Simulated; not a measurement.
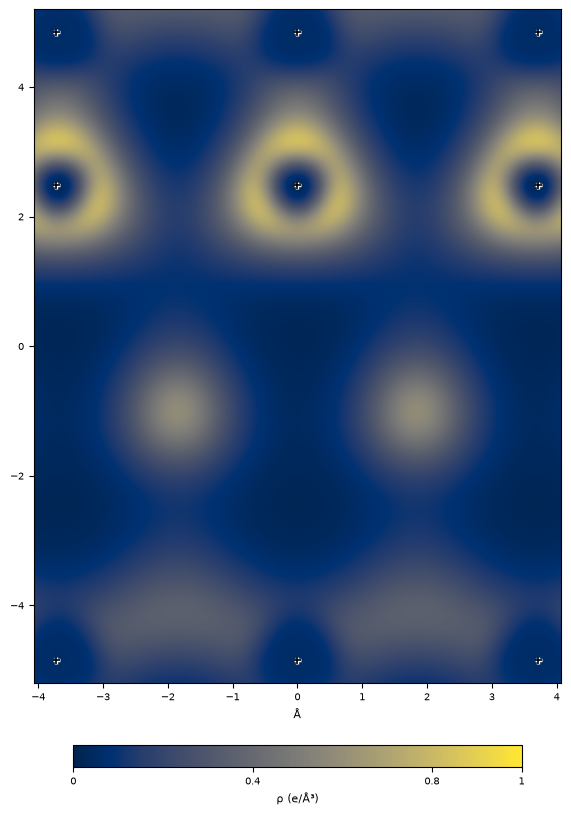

The valence charge density (pseudo) on a plane through atoms (crosses mark nuclei in the plane).

Method: DFT, r2SCAN, plane waves, PAW.

Candidates:
A. AlP, a = 3.72 Å, b = 3.72 Å, c = 9.70 Å, α = 90.00°, β = 90.00°, γ = 120.00°. Space group R3m; started from the zincblende prototype, which need not be the ambient phase; changed on purpose from its base cell (epitaxial 111 strain -4.0%); computed pressure about 6 GPa in this cell.
B. SrHfO$_{3}$, a = 4.20 Å, b = 4.20 Å, c = 4.09 Å, α = 90.00°, β = 90.00°, γ = 90.00°. Space group P4/mmm; started from the cubic perovskite prototype, which need not be the ambient phase; changed on purpose from its base cell (epitaxial xy strain +2.0%); computed pressure about −5 GPa in this cell.
C. SnTe, a = 4.65 Å, b = 4.65 Å, c = 10.68 Å, α = 90.00°, β = 90.00°, γ = 120.00°. Space group R-3m; started from the rocksalt prototype, which need not be the ambient phase; changed on purpose from its base cell (epitaxial 111 strain +3.0%).

**Which candidate gave the map?**

Candidate A: AlP on the (100) plane of the conventional cell, which holds Al and P. Al–P (2.36 Å): the density is about 0.53 e/Å³ at the midpoint.

Time and hardware: 3 timed runs behind this (r2SCAN single point; inputs of 2 to 5 atoms) took 2.8 to 5.7 s of wall time each, on 2 threads of AMD EPYC 7R13 (Zen 3). Launch command of the longest: `dft run input.yaml --threads 2 --pin off --max-ram 20275MiB --backend cpu --events-out ev --progress --plain --runs-dir out`. The hosts were shared, and the program was a development build.
